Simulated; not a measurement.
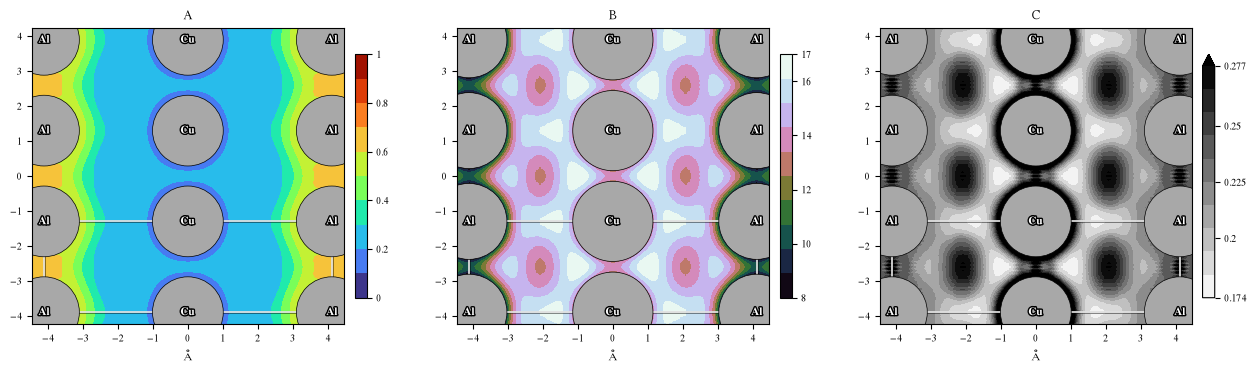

AlCu3: 3 fields on the (100) plane of the conventional cell, with unlabelled colour scales. Grey discs cover the atomic cores.

Space group R-3m; a structure generated by program, which may or may not match a known phase; computed without spin polarisation.

These are results of DFT PBE, scalar-relativistic, plane waves, PAW, not measurements.

> The panels show electron localisation function, electrostatic potential energy of an electron and valence pseudo-density in some order. Assign them.

Panel A: electron localisation function. Panel B: electrostatic potential energy of an electron (low next to the atoms, rising into the space between them). Panel C: valence pseudo-density. From the grid: Al–Al (2.60 Å): ρ is about 0.24 e/Å³ halfway; the ELF peaks at about 0.65 between the atoms. Cu–Cu (2.60 Å): ρ at the midpoint is about 0.29 e/Å³; the ELF is about 0.20 at the midpoint; no shared electron pair shows on this line.

Run time: the PBE cell relaxation behind this (4 atoms in its input) took 2 min of wall time on one thread of Intel Xeon 6975P-C (Granite Rapids), with a peak memory of 1 GiB. The host was shared with other jobs. The program was a development build.
